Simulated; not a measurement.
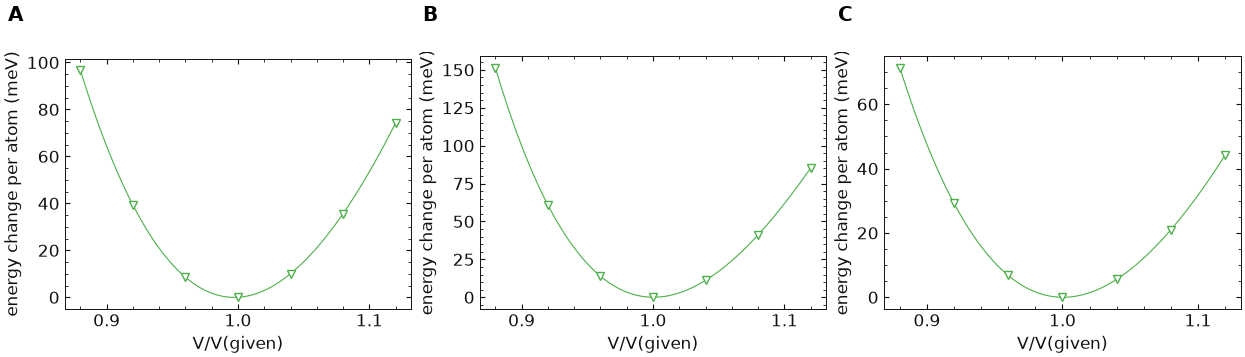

Each panel shows the energy change per atom against V/V(given) for one of these solids: Au, P6_3/mmc (No. 194), 18.0 Å³/atom; Pb, P6/mmm (No. 191), 32.2 Å³/atom; Ti, Fm-3m (No. 225), 17.4 Å³/atom.

Calculation: plane-wave DFT, scalar-relativistic PAW made under PBE with cores redone for the functional, no dispersion; the given relaxed cell is scaled uniformly, energy at zero smearing counts from the unscaled cell, pressure at the given Fermi-Dirac smearing is positive in compression. Level: PBE, no spin polarisation.

Q: Which panel belongs to which solid?

A: A is Ti (energy change per atom from 0.00 meV to 96.74 meV, V0 17.38 Å³/atom, B0 108 GPa); B is Au (energy change per atom from 0 meV to 151 meV, V0 17.99 Å³/atom, B0 138 GPa); C is Pb (energy change per atom from 0.00 meV to 71.39 meV, V0 32.24 Å³/atom, B0 38.2 GPa).

Cost: 21 timed runs behind this (PBE equation of state) took 5.3 to 20 s of wall time each (median 9 s), on one thread (processor not recorded). The program was a development build.
